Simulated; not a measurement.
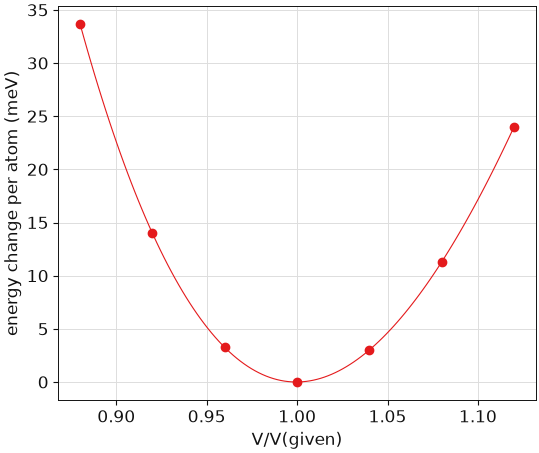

Plotted: energy change per atom against V/V(given) for Be, space group Fd-3m (No. 227).

Cell as given: a = 3.491 Å, b = 3.491 Å, c = 3.491 Å, α = 60.00°, β = 60.00°, γ = 60.00°; 2 atoms.

Computed with an electronic-structure code: plane-wave DFT, scalar-relativistic PAW made under PBE with cores redone for the functional, no dispersion; the given relaxed cell is scaled uniformly, energy at zero smearing counts from the unscaled cell, pressure at the given Fermi-Dirac smearing is positive in compression. Level: revPBE, no spin polarisation.

wave cutoff 420 eV; smearing width 0.1 eV; k mesh 12×12×12.

V(given) is 15.04 Å³/atom.

The numbers behind the figure:

```tsv
V/V(given)	energy change per atom (meV)
0.88	33.64
0.92	13.97
0.96	3.25
1.00	0.00
1.04	3.02
1.08	11.30
1.12	24.01
```

Cost: 7 timed runs behind this (revPBE equation of state; inputs of 2 atoms) took 0.45 to 0.95 s of wall time each (median 0.52 s), on 2 threads (processor not recorded). The program was a development build.
